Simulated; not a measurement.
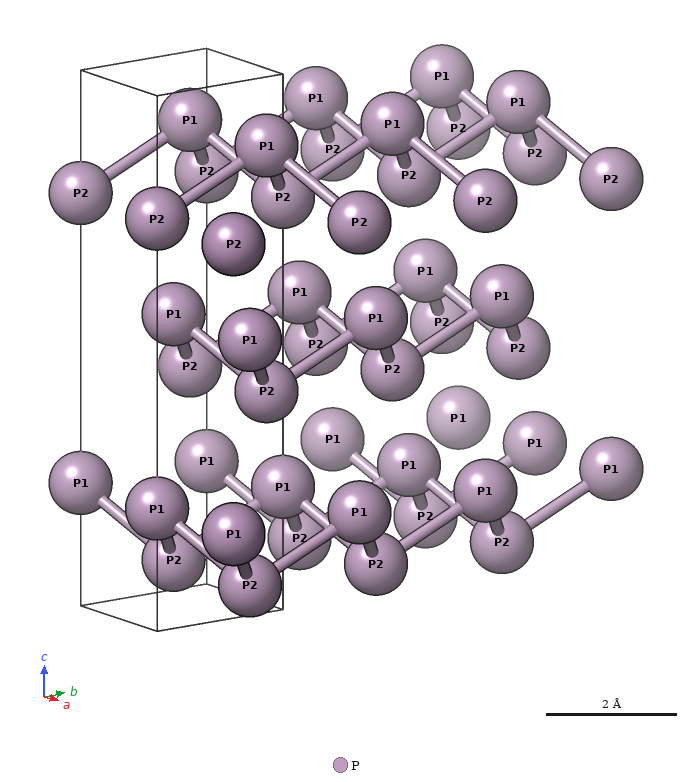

Figure 1. The input geometry (ball-and-stick view of the cell 3 times as large as that of the calculation, set on its symmetry axes, repeated 2 × 3 × 1, seen slightly off an axis; atoms are numbered from 1 in the order of the input).

Run report: P, geometry relaxation (part 1 of 2)

The run: geometry relaxation of P (R-3m, 2 atoms in the cell). Method and program: DFT, PBE, PAW with the program's default frozen-core files, scalar-relativistic, no spin polarisation.

Its volume is 0.75 times that of the source entry. It belongs to a series of runs on one base structure; here: shape and atoms relaxed at 0.75 of the volume. Figures and captions count atoms from 1; the log counts them from 0 in places.

### Output
```
Engine: dft, x86_64-unknown-linux-gnu
Pseudopotentials: kind: paw
Pseudopotential: P, paw, valence charge 5, recommended cutoff 420 eV (normal), P.paw
Functional definition: PBE
  parameter kappa = 0.804
  parameter beta = 0.06672455060314922
  exchange = pbe_x(kappa = kappa, mu = beta*pi^2/3)
  correlation = pbe_c(beta = beta)
Crystal: 2 atoms, lattice volume = 24.155 Å³
Basis set: ecut = 420 eV, 477 PW (Γ), exchange–correlation on 48×48×48 points (8 copies of the dense FFT grid, shifted against one another)
Bands: 9, of which v1, the nominal top of the filled ones, is band 5 counted from 1 (4 counted from 0)
Symmetry: 12 space group operations
Space group: R-3m (ITA 166), of the structure as read, at distance tolerance 2.9e-5 Å
k-points: 344 of 3375
Non-local potential: P, projectors of the file, l = 0: 2, l = 1: 2, l = 2: 2
PAW form: soft (Blöchl's): semilocal exchange-correlation on the pseudo side does not see the compensation charge
PAW one-centre angular grid: P, 110 points (default); XC on 64 Gauss nodes
Initial density: superposition of atomic densities (neutral atoms: chi_scale 0, normalization atom), corrected by the library's trained network
Initial wavefunctions: pseudopotential atomic-orbital guess
Functional: x = pbe(κ = 0.804, μ = 0.2195149727645171), c = pbe(β = 0.06672455060314922)
SCF iter   1: F=—  HF=-1510.368696 eV  |F-HF|=—  |Δ(HF+E_count)|=         —  Δρ=4.86e-3  dr2=3.07e-3  ethr=1.77e-3  ⟨swp⟩=6.0  Hψ=25867  notcnv=0
preconditioner: auto → none  [metal: Δε(μ)=0.014 eV  Ē_g=12.819 eV  σ=0.050 eV  W_gap=0.07  n_scr=2 (ndim 8)  ℏωp=23.9 eV  f_vac=0.000  D(μ)=0.29/eV (n_scr^D=0)  sad-step TF]
SCF iter   2: F=—  HF=-1510.368523 eV  |F-HF|=—  |Δ(HF+E_count)|=   1.73e-4  Δρ=2.96e-3  dr2=1.17e-3  ethr=3.07e-5  ⟨swp⟩=1.4  Hψ=6215  notcnv=0
SCF iter   3: F=—  HF=-1510.368531 eV  |F-HF|=—  |Δ(HF+E_count)|=   8.42e-6  Δρ=5.58e-4  dr2=9.74e-5  ethr=1.17e-5  ⟨swp⟩=2.1  Hψ=4811  notcnv=0
SCF iter   4: F=—  HF=-1510.368493 eV  |F-HF|=—  |Δ(HF+E_count)|=   3.80e-5  Δρ=1.80e-4  dr2=6.82e-6  ethr=9.74e-7  ⟨swp⟩=2.2  Hψ=4577  notcnv=0
SCF iter   5: F=—  HF=-1510.368490 eV  |F-HF|=—  |Δ(HF+E_count)|=   3.18e-6  Δρ=5.44e-5  dr2=9.04e-7  ethr=6.82e-8  ⟨swp⟩=2.0  Hψ=4593  notcnv=0
SCF iter   6: F=-1510.368490 eV  HF=-1510.368490 eV  |F-HF|=4.28e-8  |Δ(HF+E_count)|=   3.41e-7  Δρ=1.48e-5  dr2=6.12e-8  ethr=1.00e-9  ⟨swp⟩=6.1  Hψ=17368  notcnv=0
SCF 1 converged in 6 iterations: F = -1510.368490 eV  dr2 = 6.12e-8
  greatest PAW one-centre occupation: 0.801 electrons in one spin orbital (limit 2), on the P atom at site 1 (counted from 0), in its partial waves of l = 0
relax step   1: F+E_penalty+E_count = -1510.36848987 eV  Δ(F+E_penalty+E_count) = +0.000e0 eV  max|allowed force component| = 2.197e0 eV/Å  Δτ_max = 0.0000 Å  P = +46.090 GPa  Ω = 24.155 Å³  fix = [volume]  reactions: volume +46.090 GPa  (6 SCF iters, dr2 threshold 1.00e-7 eV, accepted)
Basis set: ecut = 420 eV, 459 PW (Γ), exchange–correlation on 48×48×48 points (8 copies of the dense FFT grid, shifted against one another)
Initial density: handed on by an earlier stage of this run
Initial wavefunctions: those handed on with the density
iter 1 solved again at ethr=8.26e-5 eV; its pass at ethr=3.10e-3 eV (dr2=8.26e-3 eV) is discarded
SCF iter   1: F=—  HF=-1510.567539 eV  |F-HF|=—  |Δ(HF+E_count)|=         —  Δρ=6.95e-3  dr2=8.35e-3  ethr=8.26e-5  ⟨swp⟩=1.0  Hψ=29304  notcnv=0
preconditioner: auto → none  [metal: Δε(μ)=0.011 eV  Ē_g=12.795 eV  σ=0.050 eV  W_gap=0.06  n_scr=0 (ndim 8)  ℏωp=23.9 eV  f_vac=0.000  D(μ)=0.38/eV (n_scr^D=0)]
SCF iter   2: F=—  HF=-1510.565495 eV  |F-HF|=—  |Δ(HF+E_count)|=   2.04e-3  Δρ=3.06e-3  dr2=1.10e-3  ethr=8.26e-5  ⟨swp⟩=1.8  Hψ=4104  notcnv=0
SCF iter   3: F=—  HF=-1510.565401 eV  |F-HF|=—  |Δ(HF+E_count)|=   9.46e-5  Δρ=5.51e-4  dr2=3.10e-5  ethr=1.10e-5  ⟨swp⟩=1.0  Hψ=3148  notcnv=0
SCF iter   4: F=—  HF=-1510.565406 eV  |F-HF|=—  |Δ(HF+E_count)|=   5.29e-6  Δρ=4.59e-5  dr2=2.30e-7  ethr=3.10e-7  ⟨swp⟩=1.7  Hψ=4029  notcnv=0
SCF iter   5: F=-1510.565406 eV  HF=-1510.565406 eV  |F-HF|=2.17e-9  |Δ(HF+E_count)|=   1.03e-7  Δρ=6.91e-6  dr2=4.00e-9  ethr=2.00e-9  ⟨swp⟩=8.0  Hψ=16103  notcnv=0
SCF 2 converged in 5 iterations: F = -1510.565406 eV  dr2 = 4.00e-9
  greatest PAW one-centre occupation: 0.796 electrons in one spin orbital (limit 2), on the P atom at site 1 (counted from 0), in its partial waves of l = 0
relax step   2: F+E_penalty+E_count = -1510.56540620 eV  Δ(F+E_penalty+E_count) = -1.969e-1 eV  max|allowed force component| = 1.515e0 eV/Å  Δτ_max = 0.0316 Å  P = +38.840 GPa  Ω = 24.155 Å³  energy of the carried Pulay correction = +3.624e-16 eV  fix = [volume]  reactions: volume +38.840 GPa  (5 SCF iters, dr2 threshold 2.00e-7 eV, accepted)
Basis set: ecut = 420 eV, 495 PW (Γ), exchange–correlation on 48×48×48 points (8 copies of the dense FFT grid, shifted against one another)
iter 1 solved again at ethr=1.25e-4 eV; its pass at ethr=3.10e-3 eV (dr2=1.25e-2 eV) is discarded
SCF iter   1: F=—  HF=-1510.687735 eV  |F-HF|=—  |Δ(HF+E_count)|=         —  Δρ=9.74e-3  dr2=1.27e-2  ethr=1.25e-4  ⟨swp⟩=1.0  Hψ=29052  notcnv=0
preconditioner: auto → none  [metal: Δε(μ)=0.031 eV  Ē_g=12.765 eV  σ=0.050 eV  W_gap=0.15  n_scr=0 (ndim 8)  ℏωp=23.9 eV  f_vac=0.000  D(μ)=0.40/eV (n_scr^D=0)]
SCF iter   2: F=—  HF=-1510.685643 eV  |F-HF|=—  |Δ(HF+E_count)|=   2.09e-3  Δρ=4.50e-3  dr2=2.15e-3  ethr=1.25e-4  ⟨swp⟩=1.1  Hψ=3209  notcnv=0
SCF iter   3: F=—  HF=-1510.685495 eV  |F-HF|=—  |Δ(HF+E_count)|=   1.48e-4  Δρ=6.04e-4  dr2=4.64e-5  ethr=2.15e-5  ⟨swp⟩=1.0  Hψ=3096  notcnv=0
SCF iter   4: F=—  HF=-1510.685493 eV  |F-HF|=—  |Δ(HF+E_count)|=   2.68e-6  Δρ=3.19e-5  dr2=1.55e-7  ethr=2.00e-9  ⟨swp⟩=7.4  Hψ=19177  notcnv=0
SCF iter   5: F=-1510.685493 eV  HF=-1510.685493 eV  |F-HF|=3.07e-9  |Δ(HF+E_count)|=   2.09e-8  Δρ=6.35e-6  dr2=3.75e-9  ethr=1.55e-9  ⟨swp⟩=5.7  Hψ=16784  notcnv=0
SCF 3 converged in 5 iterations: F = -1510.685493 eV  dr2 = 3.75e-9
relax step   3: F+E_penalty+E_count = -1510.68549280 eV  Δ(F+E_penalty+E_count) = -1.201e-1 eV  max|allowed force component| = 5.192e-1 eV/Å  Δτ_max = 0.0630 Å  P = +35.280 GPa  Ω = 24.155 Å³  energy of the carried Pulay correction = +2.369e-18 eV  fix = [volume]  reactions: volume +35.280 GPa  (5 SCF iters, dr2 threshold 2.00e-7 eV, accepted)
iter 1 solved again at ethr=2.69e-4 eV; its pass at ethr=3.10e-3 eV (dr2=2.69e-2 eV) is discarded
SCF iter   1: F=—  HF=-1510.721990 eV  |F-HF|=—  |Δ(HF+E_count)|=         —  Δρ=1.44e-2  dr2=2.69e-2  ethr=2.69e-4  ⟨swp⟩=1.0  Hψ=28942  notcnv=0
preconditioner: auto → none  [metal: Δε(μ)=0.002 eV  Ē_g=12.768 eV  σ=0.050 eV  W_gap=0.01  n_scr=0 (ndim 8)  ℏωp=23.9 eV  f_vac=0.000  D(μ)=0.66/eV (n_scr^D=0)]
SCF iter   2: F=—  HF=-1510.717605 eV  |F-HF|=—  |Δ(HF+E_count)|=   4.38e-3  Δρ=6.65e-3  dr2=4.68e-3  ethr=2.69e-4  ⟨swp⟩=1.5  Hψ=3337  notcnv=0
SCF iter   3: F=—  HF=-1510.717197 eV  |F-HF|=—  |Δ(HF+E_count)|=   4.08e-4  Δρ=8.73e-4  dr2=1.02e-4  ethr=4.68e-5  ⟨swp⟩=1.0  Hψ=3096  notcnv=0
SCF iter   4: F=—  HF=-1510.717183 eV  |F-HF|=—  |Δ(HF+E_count)|=   1.47e-5  Δρ=4.06e-5  dr2=2.46e-7  ethr=1.02e-6  ⟨swp⟩=2.3  Hψ=4708  notcnv=0
iter 5 did not close the SCF: its close was put off for the readings that it lacked (scf_convergence_deferred on its scf_iter line)
SCF iter   5: F=-1510.717183 eV  HF=-1510.717183 eV  |F-HF|=6.03e-10  |Δ(HF+E_count)|=   2.40e-8  Δρ=7.44e-6  dr2=7.44e-9  ethr=2.46e-9  ⟨swp⟩=2.3  Hψ=4764  notcnv=0
SCF iter   6: F=-1510.717183 eV  HF=-1510.717183 eV  |F-HF|=6.32e-11  |Δ(HF+E_count)|=   1.22e-9  Δρ=7.63e-7  dr2=1.30e-10  ethr=7.44e-11  ⟨swp⟩=4.8  Hψ=15115  notcnv=0
SCF 4 converged in 6 iterations: F = -1510.717183 eV  dr2 = 1.30e-10
  greatest PAW one-centre occupation: 0.795 electrons in one spin orbital (limit 2), on the P atom at site 1 (counted from 0), in its partial waves of l = 0
relax step   4: F+E_penalty+E_count = -1510.71718262 eV  Δ(F+E_penalty+E_count) = -3.169e-2 eV  max|allowed force component| = 9.772e-3 eV/Å  Δτ_max = 0.0760 Å  P = +33.217 GPa  Ω = 24.155 Å³  energy of the carried Pulay correction = +2.369e-18 eV  fix = [volume]  reactions: volume +33.217 GPa  (6 SCF iters, dr2 threshold 2.00e-7 eV, accepted)
iter 1 solved again at ethr=4.88e-7 eV; its pass at ethr=3.10e-3 eV (dr2=4.88e-5 eV) is discarded
SCF iter   1: F=—  HF=-1510.718738 eV  |F-HF|=—  |Δ(HF+E_count)|=         —  Δρ=6.68e-4  dr2=4.54e-5  ethr=4.88e-7  ⟨swp⟩=2.3  Hψ=27262  notcnv=0
preconditioner: auto → none  [metal: Δε(μ)=0.013 eV  Ē_g=12.771 eV  σ=0.050 eV  W_gap=0.07  n_scr=0 (ndim 8)  ℏωp=23.9 eV  f_vac=0.000  D(μ)=0.63/eV (n_scr^D=0)]
SCF iter   2: F=—  HF=-1510.718745 eV  |F-HF|=—  |Δ(HF+E_count)|=   7.79e-6  Δρ=3.36e-4  dr2=1.04e-5  ethr=4.54e-7  ⟨swp⟩=1.0  Hψ=3100  notcnv=0
SCF iter   3: F=—  HF=-1510.718750 eV  |F-HF|=—  |Δ(HF+E_count)|=   4.29e-6  Δρ=3.37e-5  dr2=2.48e-7  ethr=1.04e-7  ⟨swp⟩=1.0  Hψ=3096  notcnv=0
SCF iter   4: F=-1510.718750 eV  HF=-1510.718750 eV  |F-HF|=7.57e-11  |Δ(HF+E_count)|=   7.68e-8  Δρ=2.42e-6  dr2=5.96e-10  ethr=2.00e-9  ⟨swp⟩=8.0  Hψ=16341  notcnv=0
SCF 5 converged in 4 iterations: F = -1510.718750 eV  dr2 = 5.96e-10
relax step   5: F+E_penalty+E_count = -1510.71874960 eV  Δ(F+E_penalty+E_count) = -1.567e-3 eV  max|allowed force component| = 1.147e-3 eV/Å  Δτ_max = 0.0019 Å  P = +33.166 GPa  Ω = 24.155 Å³  energy of the carried Pulay correction = +5.803e-16 eV  fix = [volume]  reactions: volume +33.166 GPa  (4 SCF iters, dr2 threshold 2.00e-7 eV, accepted)
iter 1 solved again at ethr=1.76e-8 eV; its pass at ethr=3.10e-3 eV (dr2=1.76e-6 eV) is discarded
SCF iter   1: F=—  HF=-1510.718796 eV  |F-HF|=—  |Δ(HF+E_count)|=         —  Δρ=1.29e-4  dr2=1.62e-6  ethr=1.76e-8  ⟨swp⟩=2.4  Hψ=26219  notcnv=0
preconditioner: auto → none  [metal: Δε(μ)=0.024 eV  Ē_g=12.771 eV  σ=0.050 eV  W_gap=0.12  n_scr=0 (ndim 8)  ℏωp=23.9 eV  f_vac=0.000  D(μ)=0.63/eV (n_scr^D=0)]
SCF iter   2: F=—  HF=-1510.718795 eV  |F-HF|=—  |Δ(HF+E_count)|=   5.42e-7  Δρ=6.58e-5  dr2=3.95e-7  ethr=1.62e-8  ⟨swp⟩=1.0  Hψ=3096  notcnv=0
SCF iter   3: F=-1510.718796 eV  HF=-1510.718796 eV  |F-HF|=4.21e-9  |Δ(HF+E_count)|=   1.97e-7  Δρ=5.25e-6  dr2=7.27e-9  ethr=1.46e-9  ⟨swp⟩=7.1  Hψ=14825  notcnv=0
SCF 6 converged in 3 iterations: F = -1510.718796 eV  dr2 = 7.27e-9
relax step   6: F+E_penalty+E_count = -1510.71879555 eV  Δ(F+E_penalty+E_count) = -4.596e-5 eV  max|allowed force component| = 2.844e-4 eV/Å  Δτ_max = 0.0003 Å  P = +33.166 GPa  Ω = 24.155 Å³  energy of the carried Pulay correction = +4.406e-16 eV  fix = [volume]  reactions: volume +33.166 GPa  (3 SCF iters, dr2 threshold 1.46e-7 eV, accepted)
Initial wavefunctions: pseudopotential atomic-orbital guess (no wavefunctions were taken with the density)
iter 1 solved again at ethr=7.05e-9 eV; its pass at ethr=3.10e-3 eV (dr2=7.05e-7 eV) is discarded
SCF iter   1: F=—  HF=-1510.719022 eV  |F-HF|=—  |Δ(HF+E_count)|=         —  Δρ=6.14e-5  dr2=8.63e-8  ethr=7.05e-9  ⟨swp⟩=3.4  Hψ=34254  notcnv=0
SCF iter   2: F=—  HF=-1510.719021 eV  |F-HF|=—  |Δ(HF+E_count)|=   4.70e-7  Δρ=3.12e-5  dr2=2.09e-8  ethr=8.63e-10  ⟨swp⟩=2.0  Hψ=4816  notcnv=0
SCF iter   3: F=—  HF=-1510.719021 eV  |F-HF|=—  |Δ(HF+E_count)|=   1.85e-7  Δρ=1.47e-6  dr2=2.33e-10  ethr=2.09e-10  ⟨swp⟩=2.0  Hψ=4818  notcnv=0
SCF iter   4: F=-1510.719021 eV  HF=-1510.719021 eV  |F-HF|=2.96e-12  |Δ(HF+E_count)|=  2.34e-10  Δρ=1.76e-7  dr2=1.72e-12  ethr=1.80e-12  ⟨swp⟩=6.7  Hψ=15430  notcnv=0
SCF 7 converged in 4 iterations: F = -1510.719021 eV  dr2 = 1.72e-12
relax step   7: F+E_penalty+E_count = -1510.71902139 eV  Δ(F+E_penalty+E_count) = -2.258e-4 eV  max|allowed force component| = 3.305e-4 eV/Å  Δτ_max = 0.0000 Å  P = +33.179 GPa  Ω = 24.155 Å³  fix = [volume]  reactions: volume +33.179 GPa  stress off target by 4.40e-2 GPa on what of the cell is left free  SCF on the basis re-selected at this cell (its energy is not comparable with the rows above)  (4 SCF iters)
```

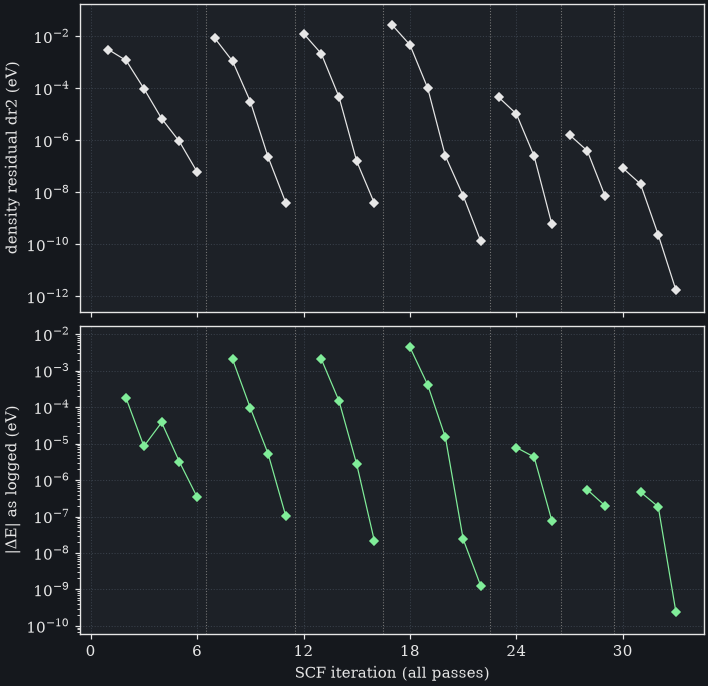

Figure 2. Convergence of the self-consistent field: density residual dr2 and size of the energy change against the SCF iteration. The dotted lines part the SCF passes of the relaxation: geometry steps, rejected trials and re-solves on a re-selected basis. The 7 passes take 3 to 6 iterations each, 33 in all.

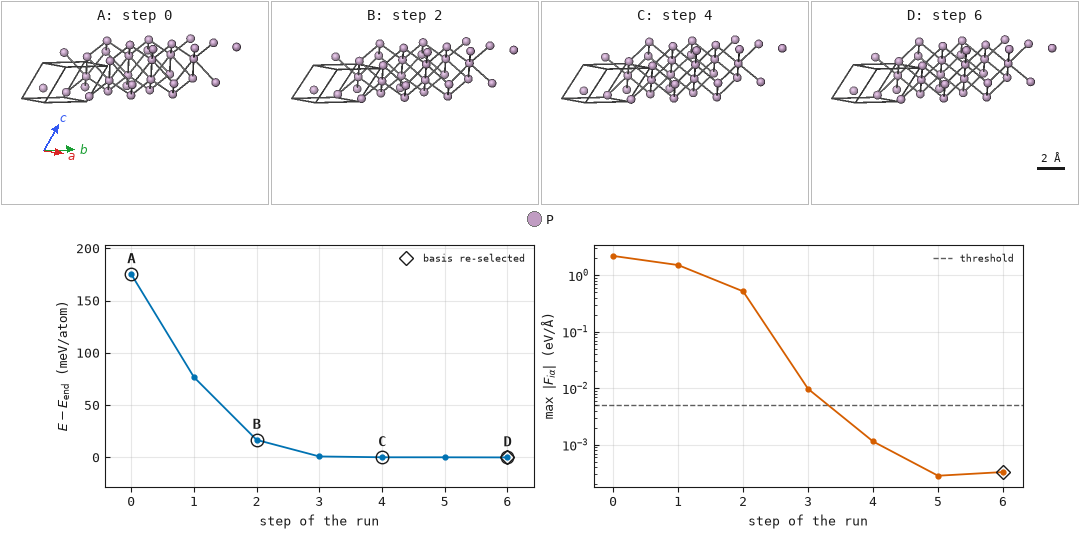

Figure 3. Frames of the relaxation (ball-and-stick view of the reduced cell, repeated 3 × 3 × 2, seen at an oblique angle) above the curves, on which the letters mark them (the first geometry is step 0 here and step 1 in the log).

Cost: the run behind this (2 atoms in its input) took 33 s of wall time on one thread of Intel Xeon Platinum 8488C (Sapphire Rapids), with a peak memory of 0.44 GiB. Launch command: `dft run input.yaml --threads 1 --pin off --max-ram 2048MiB --backend cpu --events-out ev --progress --plain --runs-dir out`. The host was shared, so the time is rough. The program was a development build.
